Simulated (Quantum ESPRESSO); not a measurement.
## A series of single points on CuO

System: CuO (4 atoms in the cell).
Method: Kohn-Sham DFT of a periodic cell, PBE, SSSP 1.3 efficiency PBE, no spin polarisation (Quantum ESPRESSO 7.5).

The 7 runs differ only in the geometry, by an even scaling of the cell at fixed fractional positions. The structure was built on a prototype by a generator; it need not be a known phase.

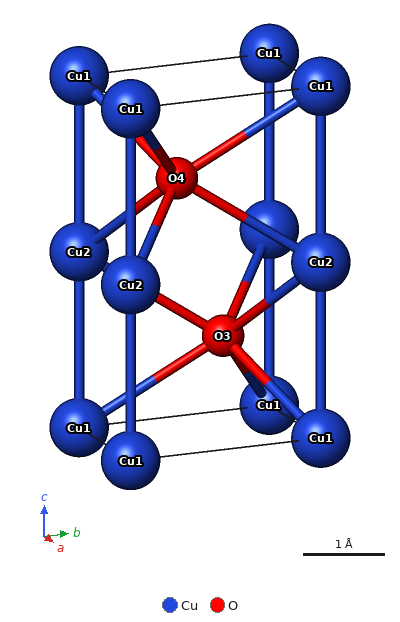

Figure 1. The structure of run 4 (ball-and-stick view of the cell of the calculation, seen slightly off an axis; atoms are numbered from 1 in the order of the input).

**Input of run 4**
```
&CONTROL
  calculation = 'scf'
  prefix = 'pwscf'
  outdir = './tmp'
  pseudo_dir = './pseudo'
  tprnfor = .true.
  tstress = .true.
  disk_io = 'low'
/
&SYSTEM
  ibrav = 0
  celldm(1) = 8
  nat = 4
  ntyp = 2
  ecutwfc = 55
  ecutrho = 440
  nbnd = 25
  occupations = 'smearing'
  smearing = 'fd'
  degauss = 0.00367493
/
&ELECTRONS
  conv_thr = 8d-10
  electron_maxstep = 120
  mixing_beta = 0.5
/
ATOMIC_SPECIES
Cu    63.5460 Cu.paw.z_11.ld1.psl.v1.0.0-low.upf
O     15.9990 O.pbe-n-kjpaw_psl.0.1.UPF
CELL_PARAMETERS alat
  0.7510558453978   0.0000000000000   0.0000000000000
 -0.3755279226989   0.6504334425374   0.0000000000000
  0.0000000000000   0.0000000000000   1.0467879754397
ATOMIC_POSITIONS crystal
Cu     0.0000000000    0.0000000000    0.0000000000
Cu     0.0000000000    0.0000000000    0.5000000000
O      0.3333333333    0.6666666667    0.2500000000
O      0.6666666667    0.3333333333    0.7500000000
K_POINTS automatic
10 10 6 0 0 0
```

**File pp_density.in of run 4**
```
&INPUTPP
  prefix = 'pwscf'
  outdir = './tmp'
  filplot = 'density.dat'
  plot_num = 0
/
&PLOT
  nfile = 1
  filepp(1) = 'density.dat'
  iflag = 3
  output_format = 6
  fileout = 'density.cube'
/
```

**File pp_potential.in of run 4**
```
&INPUTPP
  prefix = 'pwscf'
  outdir = './tmp'
  filplot = 'potential.dat'
  plot_num = 11
/
&PLOT
  nfile = 1
  filepp(1) = 'potential.dat'
  iflag = 3
  output_format = 6
  fileout = 'potential.cube'
/
```

Command:
```bash
OMP_NUM_THREADS=1 pw.x -in pw.in > pw.out
OMP_NUM_THREADS=1 pp.x -in pp_density.in > pp_density.out
OMP_NUM_THREADS=1 pp.x -in pp_potential.in > pp_potential.out
```

Lattice vectors (Å) and fractional positions of run 4:
```
   3.179533    0.000000    0.000000
  -1.589767    2.753556    0.000000
   0.000000    0.000000    4.431491
Cu  0.000000  0.000000  0.000000
Cu  0.000000  0.000000  0.500000
O   0.333333  0.666667  0.250000
O   0.666667  0.333333  0.750000
```

Run 3 has the same physical settings and fractional positions; its lattice vectors (Å) are:
```
   3.158193    0.000000    0.000000
  -1.579097    2.735076    0.000000
   0.000000    0.000000    4.401748
```

**Results, with one run withheld**

| run | volume per atom (Å³) | free energy per atom, from the lowest run given (meV) | pressure (GPa) |
| --- | --- | --- | --- |
| 1 | 9.117 | 53.65 | 19.74 |
| 2 | 9.311 | 32.32 | 14.61 |
| 3 | 9.505 | ? | ? |
| 4 | 9.699 | 6.70 | 5.91 |
| 5 | 9.893 | 1.24 | 2.24 |
| 6 | 10.087 | 0.00 | −1.04 |
| 7 | 10.281 | 2.52 | −3.97 |

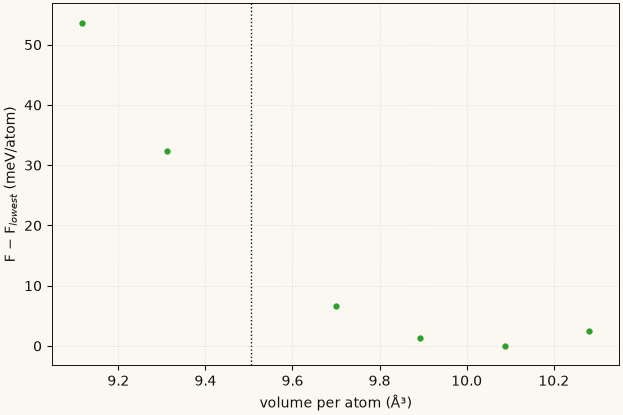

Figure 2. Free energy per atom of the runs given; the dotted line marks run 3.

Estimate the energy of run 3 from the others.

A cubic polynomial in V^(−2/3) (the Birch–Murnaghan form), fitted to the 6 runs given, misses them by under 0.01 meV per atom. With x = V^(−2/3) − 0.21961 Å⁻², it reads F = 6.0149 + 2497.8 x + 2.5839e+05 x² + 4.3309e+05 x³ (meV per atom). At run 3 it gives 16.88 meV per atom, and the run itself gives 16.87. The slope of the fit gives a pressure −dF/dV of 10.50 GPa there, and the run prints 10.02 GPa. The two needn't agree exactly: the fit is approximate, and the printed stress is taken on a finite basis. The fit has its minimum at 10.051 Å³ per atom, where V d²F/dV² gives 165 GPa. Cell shape and fractional positions are held, so this is the stiffness under even scaling; the relaxed bulk modulus wasn't computed.

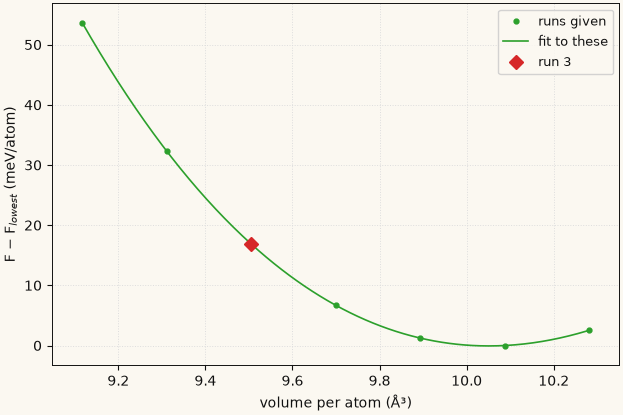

Figure 3. The fit and the withheld run.

**Some lines of the output (run 3)**
```
[...]
     total energy              =    -508.79598355 Ry
     total energy              =    -508.97045364 Ry
     total energy              =    -509.28284779 Ry
     total energy              =    -509.28446509 Ry
     total energy              =    -509.28459328 Ry
     total energy              =    -509.28461482 Ry
     total energy              =    -509.28461777 Ry
     total energy              =    -509.28461794 Ry
     total energy              =    -509.28461797 Ry
     the Fermi energy is    10.4196 ev
!    total energy              =    -509.28461797 Ry
     The total energy is F=E-TS. E is the sum of the following terms:
     Computing stress (Cartesian axis) and pressure
          total   stress  (Ry/bohr**3)                   (kbar)     P=      100.17
```

Notes: The run has no spin polarisation, so a magnetic state may lie lower.

Time and hardware: 7 timed runs behind this (PBE single point; inputs of 4 atoms) needed 44 to 58 s of wall time each (median 54 s), on one thread of Intel Xeon at 2.7 GHz. The hosts were shared with other jobs.
